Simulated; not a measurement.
Geometry relaxation of La₂O₃ (part 1 of 2)

La₂O₃ (5 atoms in the cell), computed with DFT PBE, scalar-relativistic, plane waves, PAW, no spin polarisation.

The structure was made by a generator, so it may or may not be a known phase. Figures and captions count atoms from 1; the log counts them from 0 in places.

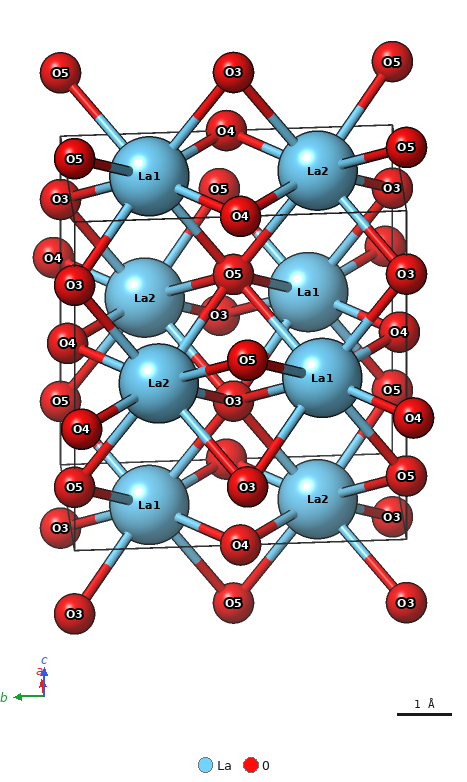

**Figure 1.** The input geometry (ball-and-stick view of the cell 2 times as large as that of the calculation, set on its symmetry axes, seen at an oblique angle; bonded neighbours outside the cell are drawn too; atoms are numbered from 1 in the order of the input). An atom can appear more than once, as a periodic image.

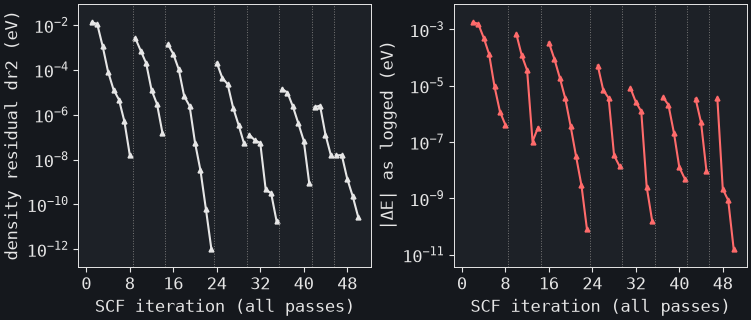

**Figure 2.** Convergence of the self-consistent field: density residual dr2 and size of the energy change against the SCF iteration. The dotted lines part the SCF passes of the relaxation: geometry steps, rejected trials and re-solves on a re-selected basis. The 8 passes take 4 to 9 iterations each, 50 in all.

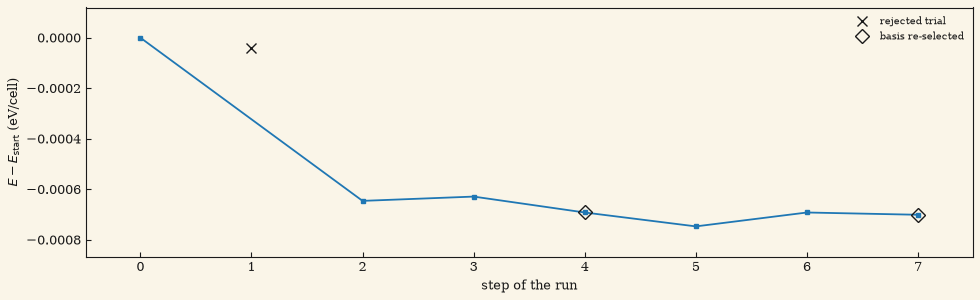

**Figure 3.** Progress of the relaxation, step by step (the first geometry is step 0 here and step 1 in the log). The largest moves relative to the cell, 0.006 Å, are those of O3 and O5. By element the largest moves are O 0.006 Å, La 0.004 Å. Distances before and after: La1–O3 2.662 → 2.676 Å. The space group stays Immm (No. 71). Over 5 geometry steps the energy falls by 0.7 meV per cell of the calculation. Largest force component: 0.02 eV/Å at the start, 0.00017 eV/Å at the end. Pressure: −0.13 GPa at the start and 0.00 GPa at the end. The line search rejected the trial step at point 1 (counted from 0) and went back. 1 further SCF at an unchanged geometry re-selected the plane-wave basis for the new cell. The energy change given includes the shifts at the re-selections in mid-walk, which come without any move. A last SCF at the same geometry on a re-selected plane-wave basis shifts the energy by next to nothing (0.0 meV per cell of the calculation). (Atoms are counted from 1 in the order of the input.)

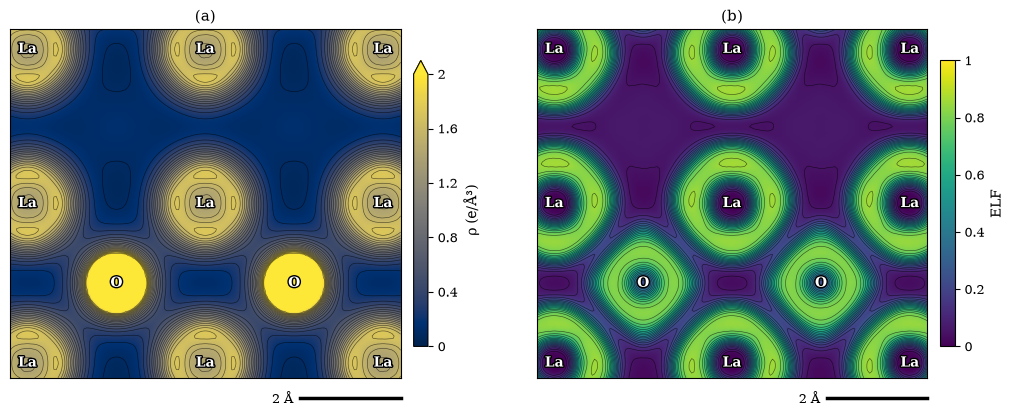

**Figure 4.** (a) valence electron density; (b) electron localisation function on the (001) plane of the conventional cell. Atoms in the plane: La and O. La–O (2.39 Å): ρ at the midpoint is about 0.49 e/Å³; the ELF is about 0.25 at the midpoint. Away from the nuclei the density in this plane falls to 0.07 e/Å³ at its lowest. The strong features right at La lie inside the PAW spheres (semicore, d or f shells) and say nothing about bonding. The plotted fields are those of the smooth pseudo-waves, so they aren't physical inside the PAW spheres.

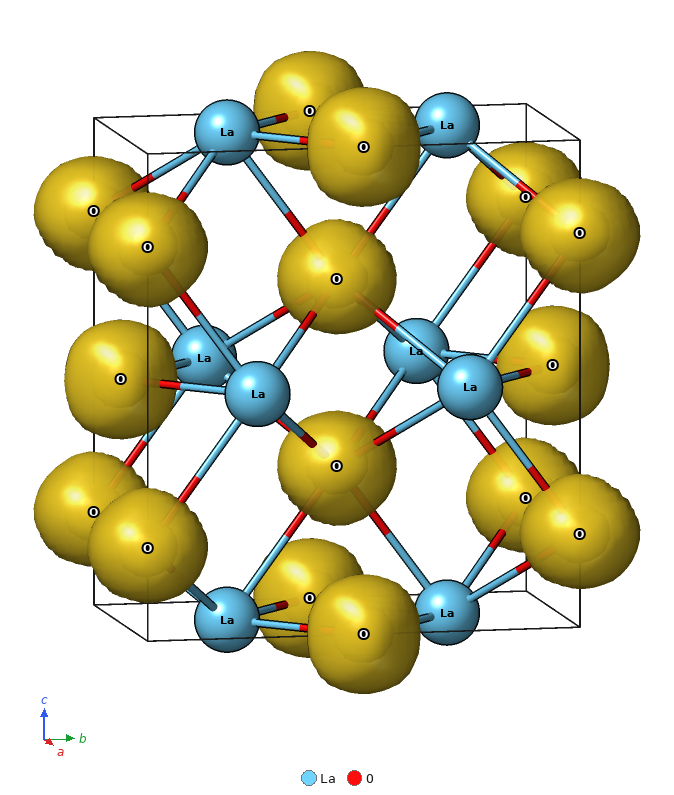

**Figure 5.** Isosurface of the ELF at 0.75 (yellow), seen slightly off an axis. Core shells and regions of very low density are left out. Sticks mark near contacts. The outline is the cell set on symmetry axes. Values along some short contacts: La–O (2.39 Å): the ELF is about 0.25 at the midpoint. La–O (2.68 Å): the ELF is about 0.15 at the midpoint (a closed-shell, largely ionic contact).

The input and output of the run follow.

Input file
```yaml
crystal:
  lattice:
    - [-1.7820464084, 3.1344194196, 3.4753109847]
    - [1.7820464084, -3.1344194196, 3.4753109847]
    - [1.7820464084, 3.1344194196, -3.4753109847]
  atoms:
    - { symbol: La, position: [0.7535624424, 0.5, 0.2535624424] }
    - { symbol: La, position: [0.2464375576, 0.5, 0.7464375576] }
    - { symbol: O, position: [0.8072552465, 0.8072552465, 0.0] }
    - { symbol: O, position: [0.5, 0.0, 0.5] }
    - { symbol: O, position: [0.1927447535, 0.1927447535, 0.0] }
basis:
  ecutwfc: 420
kpoints:
  mp_grid: { grid: [12, 12, 12] }
hamiltonian:
  xc: pbe
scf:
  occupations: { method: gaussian, width: 0.02 }
output:
  forces: true
  stress: true
  eigenvalues: true
  write_density: true
  write_potential: true
  elf: true
  volumetric_format: npy
relax:
  adjacent_minimum: "off"
  f_tol: 0.01
  max_steps: 80
  cell: { stress_tol: 0.05 }
```

Launch command:
```bash
dft run input.yaml --threads 1 --pin off --max-ram 2560MiB --backend cpu --events-out ev --progress --plain --runs-dir out
```

What the program printed
```
Engine: dft, x86_64-unknown-linux-gnu
Pseudopotentials: kind: paw
Pseudopotential: La, paw, valence charge 11, recommended cutoff 420 eV (normal), La.paw
Pseudopotential: O, paw, valence charge 6, recommended cutoff 420 eV (normal), O.paw
Functional definition: PBE
  parameter kappa = 0.804
  parameter beta = 0.06672455060314922
  exchange = pbe_x(kappa = kappa, mu = beta*pi^2/3)
  correlation = pbe_c(beta = beta)
Crystal: 5 atoms, lattice volume = 77.648 Å³
Basis set: ecut = 420 eV, 1517 PW (Γ), exchange–correlation on 72×72×72 points (8 copies of the dense FFT grid, shifted against one another)
Bands: 25, of which v1, the nominal top of the filled ones, is band 20 counted from 1 (19 counted from 0)
Symmetry: 8 space group operations
Space group: Immm (ITA 71), of the structure as read, at distance tolerance 4.3e-5 Å
k-points: 280 of 1728
Non-local potential: La, projectors of the file, l = 0: 3, l = 1: 2, l = 2: 2, l = 3: 3
Non-local potential: O, projectors of the file, l = 0: 2, l = 1: 2, l = 2: 1
PAW form: soft (Blöchl's): semilocal exchange-correlation on the pseudo side does not see the compensation charge
PAW one-centre angular grid: La, 590 points (default); XC on 64 Gauss nodes
PAW one-centre angular grid: O, 110 points (default); XC on 64 Gauss nodes
Initial density: superposition of atomic densities (neutral atoms: chi_scale 0, normalization atom), corrected by the library's trained network
Initial wavefunctions: pseudopotential atomic-orbital guess
Functional: x = pbe(κ = 0.804, μ = 0.2195149727645171), c = pbe(β = 0.06672455060314922)
SCF iter   1: F=—  HF=-14209.657338 eV  |F-HF|=—  |Δ(HF+E_count)|=         —  Δρ=4.85e-3  dr2=1.37e-2  ethr=1.77e-3  ⟨swp⟩=5.7  Hψ=32550  notcnv=0
preconditioner: auto → none  [insulator: Δε(μ)=0.522 eV  Ē_g=11.867 eV  σ=0.020 eV  W_gap=1.00  n_scr=16 (ndim 8)  ℏωp=25.3 eV  f_vac=0.000  D(μ)=0.00/eV (n_scr^D=0)  ε∞_Penn≈5.5]
SCF iter   2: F=—  HF=-14209.659161 eV  |F-HF|=—  |Δ(HF+E_count)|=   1.82e-3  Δρ=4.24e-3  dr2=1.13e-2  ethr=3.43e-5  ⟨swp⟩=3.1  Hψ=16528  notcnv=0  defer=280
SCF iter   3: F=—  HF=-14209.657569 eV  |F-HF|=—  |Δ(HF+E_count)|=   1.59e-3  Δρ=1.60e-3  dr2=1.16e-3  ethr=2.82e-5  ⟨swp⟩=3.2  Hψ=11749  notcnv=0  defer=280
SCF iter   4: F=—  HF=-14209.658084 eV  |F-HF|=—  |Δ(HF+E_count)|=   5.15e-4  Δρ=5.58e-4  dr2=8.35e-5  ethr=2.90e-6  ⟨swp⟩=2.0  Hψ=9982  notcnv=0  defer=280
SCF iter   5: F=—  HF=-14209.658218 eV  |F-HF|=—  |Δ(HF+E_count)|=   1.34e-4  Δρ=1.69e-4  dr2=1.34e-5  ethr=2.09e-7  ⟨swp⟩=2.0  Hψ=11926  notcnv=0  defer=280
SCF iter   6: F=—  HF=-14209.658227 eV  |F-HF|=—  |Δ(HF+E_count)|=   9.45e-6  Δρ=9.13e-5  dr2=4.76e-6  ethr=3.34e-8  ⟨swp⟩=2.8  Hψ=12359  notcnv=0  defer=280
SCF iter   7: F=—  HF=-14209.658229 eV  |F-HF|=—  |Δ(HF+E_count)|=   1.21e-6  Δρ=3.26e-5  dr2=5.10e-7  ethr=1.19e-8  ⟨swp⟩=2.0  Hψ=8974  notcnv=0  defer=280
SCF iter   8: F=-14209.658229 eV  HF=-14209.658229 eV  |F-HF|=1.54e-8  |Δ(HF+E_count)|=   4.11e-7  Δρ=6.05e-6  dr2=1.57e-8  ethr=2.50e-10  ⟨swp⟩=16.6  Hψ=56003  notcnv=0
SCF 1 converged in 8 iterations: F = -14209.658229 eV  dr2 = 1.57e-8
  greatest PAW one-centre occupation: 0.972 electrons in one spin orbital (limit 2), on the La atom at site 1 (counted from 0), in its partial waves of l = 0
relax step   1: F+E_penalty+E_count = -14209.65822896 eV  Δ(F+E_penalty+E_count) = +0.000e0 eV  max|allowed force component| = 1.969e-2 eV/Å  Δτ_max = 0.0000 Å  P = -0.129 GPa  Ω = 77.648 Å³  (8 SCF iters, dr2 threshold 1.00e-7 eV, accepted)
Crystal: 5 atoms, lattice volume = 77.445 Å³
Initial density: handed on by an earlier stage of this run
Initial wavefunctions: those handed on with the density
iter 1 solved again at ethr=6.53e-6 eV; its pass at ethr=3.10e-3 eV (dr2=2.61e-3 eV) is discarded
SCF iter   1: F=—  HF=-14209.659134 eV  |F-HF|=—  |Δ(HF+E_count)|=         —  Δρ=1.14e-3  dr2=2.67e-3  ethr=6.53e-6  ⟨swp⟩=2.5  Hψ=51058  notcnv=0
preconditioner: auto → none  [insulator: Δε(μ)=0.478 eV  Ē_g=11.859 eV  σ=0.020 eV  W_gap=1.00  n_scr=16 (ndim 8)  ℏωp=25.3 eV  f_vac=0.000  D(μ)=0.00/eV (n_scr^D=0)  ε∞_Penn≈5.6]
SCF iter   2: F=—  HF=-14209.658429 eV  |F-HF|=—  |Δ(HF+E_count)|=   7.05e-4  Δρ=8.59e-4  dr2=7.34e-4  ethr=6.53e-6  ⟨swp⟩=3.4  Hψ=13650  notcnv=0  defer=2
SCF iter   3: F=—  HF=-14209.658306 eV  |F-HF|=—  |Δ(HF+E_count)|=   1.23e-4  Δρ=5.30e-4  dr2=2.03e-4  ethr=1.83e-6  ⟨swp⟩=2.0  Hψ=12124  notcnv=0  defer=1
SCF iter   4: F=—  HF=-14209.658270 eV  |F-HF|=—  |Δ(HF+E_count)|=   3.56e-5  Δρ=1.67e-4  dr2=1.27e-5  ethr=5.06e-7  ⟨swp⟩=2.0  Hψ=9657  notcnv=0  defer=1
SCF iter   5: F=—  HF=-14209.658270 eV  |F-HF|=—  |Δ(HF+E_count)|=   1.05e-7  Δρ=6.83e-5  dr2=3.03e-6  ethr=3.17e-8  ⟨swp⟩=2.0  Hψ=9926  notcnv=0  defer=1
SCF iter   6: F=-14209.658270 eV  HF=-14209.658270 eV  |F-HF|=5.04e-9  |Δ(HF+E_count)|=   3.28e-7  Δρ=1.98e-5  dr2=1.58e-7  ethr=8.63e-10  ⟨swp⟩=9.6  Hψ=58786  notcnv=0
SCF 2 converged in 6 iterations: F = -14209.658270 eV  dr2 = 1.58e-7
relax step   2: F+E_penalty+E_count = -14209.65827007 eV  Δ(F+E_penalty+E_count) = -4.112e-5 eV  max|allowed force component| = 7.260e-2 eV/Å  Δτ_max = 0.0075 Å  P = +0.258 GPa  Ω = 77.445 Å³  energy of the carried Pulay correction = +5.781e-4 eV  (6 SCF iters, dr2 threshold 3.45e-7 eV, rejected (line search))
Crystal: 5 atoms, lattice volume = 77.587 Å³
iter 1 solved again at ethr=3.49e-6 eV; its pass at ethr=3.10e-3 eV (dr2=1.40e-3 eV) is discarded
SCF iter   1: F=—  HF=-14209.659334 eV  |F-HF|=—  |Δ(HF+E_count)|=         —  Δρ=8.65e-4  dr2=1.42e-3  ethr=3.49e-6  ⟨swp⟩=2.2  Hψ=49023  notcnv=0
preconditioner: auto → none  [insulator: Δε(μ)=0.472 eV  Ē_g=11.860 eV  σ=0.020 eV  W_gap=1.00  n_scr=16 (ndim 8)  ℏωp=25.3 eV  f_vac=0.000  D(μ)=0.00/eV (n_scr^D=0)  ε∞_Penn≈5.5]
SCF iter   2: F=—  HF=-14209.658991 eV  |F-HF|=—  |Δ(HF+E_count)|=   3.43e-4  Δρ=7.25e-4  dr2=5.18e-4  ethr=3.49e-6  ⟨swp⟩=2.6  Hψ=12931  notcnv=0  defer=1
SCF iter   3: F=—  HF=-14209.658899 eV  |F-HF|=—  |Δ(HF+E_count)|=   9.16e-5  Δρ=3.86e-4  dr2=1.07e-4  ethr=1.29e-6  ⟨swp⟩=2.0  Hψ=11808  notcnv=0
SCF iter   4: F=—  HF=-14209.658879 eV  |F-HF|=—  |Δ(HF+E_count)|=   1.96e-5  Δρ=1.23e-4  dr2=6.75e-6  ethr=2.66e-7  ⟨swp⟩=2.0  Hψ=9616  notcnv=0
SCF iter   5: F=—  HF=-14209.658876 eV  |F-HF|=—  |Δ(HF+E_count)|=   3.66e-6  Δρ=5.95e-5  dr2=2.48e-6  ethr=1.69e-8  ⟨swp⟩=2.0  Hψ=9825  notcnv=0
SCF iter   6: F=—  HF=-14209.658875 eV  |F-HF|=—  |Δ(HF+E_count)|=   3.74e-7  Δρ=1.33e-5  dr2=5.61e-8  ethr=6.21e-9  ⟨swp⟩=2.0  Hψ=9623  notcnv=0
SCF iter   7: F=—  HF=-14209.658875 eV  |F-HF|=—  |Δ(HF+E_count)|=   3.18e-8  Δρ=3.15e-6  dr2=3.27e-9  ethr=1.40e-10  ⟨swp⟩=2.1  Hψ=11010  notcnv=0
SCF iter   8: F=—  HF=-14209.658875 eV  |F-HF|=—  |Δ(HF+E_count)|=   2.90e-9  Δρ=4.37e-7  dr2=6.16e-11  ethr=8.18e-12  ⟨swp⟩=2.3  Hψ=11898  notcnv=0
SCF iter   9: F=-14209.658875 eV  HF=-14209.658875 eV  |F-HF|=7.28e-12  |Δ(HF+E_count)|=  8.37e-11  Δρ=5.06e-8  dr2=1.04e-12  ethr=1.00e-12  ⟨swp⟩=7.3  Hψ=38128  notcnv=0
SCF 3 converged in 9 iterations: F = -14209.658875 eV  dr2 = 1.04e-12
relax step   3: F+E_penalty+E_count = -14209.65887541 eV  Δ(F+E_penalty+E_count) = -6.464e-4 eV  max|allowed force component| = 1.377e-2 eV/Å  Δτ_max = 0.0020 Å  P = +0.038 GPa  Ω = 77.587 Å³  energy of the carried Pulay correction = +1.735e-4 eV  (9 SCF iters, accepted)
Crystal: 5 atoms, lattice volume = 77.650 Å³
iter 1 solved again at ethr=5.09e-7 eV; its pass at ethr=3.10e-3 eV (dr2=2.04e-4 eV) is discarded
SCF iter   1: F=—  HF=-14209.658921 eV  |F-HF|=—  |Δ(HF+E_count)|=         —  Δρ=3.88e-4  dr2=2.10e-4  ethr=5.09e-7  ⟨swp⟩=2.4  Hψ=51277  notcnv=0
preconditioner: auto → none  [insulator: Δε(μ)=0.470 eV  Ē_g=11.856 eV  σ=0.020 eV  W_gap=1.00  n_scr=16 (ndim 8)  ℏωp=25.3 eV  f_vac=0.000  D(μ)=0.00/eV (n_scr^D=0)  ε∞_Penn≈5.5]
SCF iter   2: F=—  HF=-14209.658869 eV  |F-HF|=—  |Δ(HF+E_count)|=   5.23e-5  Δρ=2.39e-4  dr2=4.51e-5  ethr=5.09e-7  ⟨swp⟩=2.0  Hψ=11448  notcnv=0
SCF iter   3: F=—  HF=-14209.658862 eV  |F-HF|=—  |Δ(HF+E_count)|=   7.07e-6  Δρ=1.83e-4  dr2=2.31e-5  ethr=1.13e-7  ⟨swp⟩=2.0  Hψ=11931  notcnv=0
SCF iter   4: F=—  HF=-14209.658858 eV  |F-HF|=—  |Δ(HF+E_count)|=   3.67e-6  Δρ=6.04e-5  dr2=2.10e-6  ethr=5.78e-8  ⟨swp⟩=2.0  Hψ=9454  notcnv=0
SCF iter   5: F=—  HF=-14209.658858 eV  |F-HF|=—  |Δ(HF+E_count)|=   3.36e-8  Δρ=2.50e-5  dr2=3.61e-7  ethr=5.24e-9  ⟨swp⟩=2.0  Hψ=9682  notcnv=0
SCF iter   6: F=-14209.658858 eV  HF=-14209.658858 eV  |F-HF|=2.12e-8  |Δ(HF+E_count)|=   1.41e-8  Δρ=9.90e-6  dr2=5.35e-8  ethr=1.36e-10  ⟨swp⟩=8.5  Hψ=52628  notcnv=0
SCF 4 converged in 6 iterations: F = -14209.658858 eV  dr2 = 5.35e-8
relax step   4: F+E_penalty+E_count = -14209.65885787 eV  Δ(F+E_penalty+E_count) = +1.754e-5 eV  max|allowed force component| = 8.263e-3 eV/Å  Δτ_max = 0.0027 Å  P = -0.017 GPa  Ω = 77.650 Å³  energy of the carried Pulay correction = -5.071e-6 eV  (6 SCF iters, dr2 threshold 5.44e-8 eV, accepted)
Initial wavefunctions: pseudopotential atomic-orbital guess (no wavefunctions were taken with the density)
iter 1 solved again at ethr=6.26e-9 eV; its pass at ethr=3.10e-3 eV (dr2=2.50e-6 eV) is discarded
```

Cost: the PBE cell relaxation behind this (5 atoms in its input) took 1.9 min of wall time on one thread of AMD EPYC 9R45 (Zen 5), with a peak memory of 0.8 GiB. The host was shared, so the time is rough. The program was a development build.
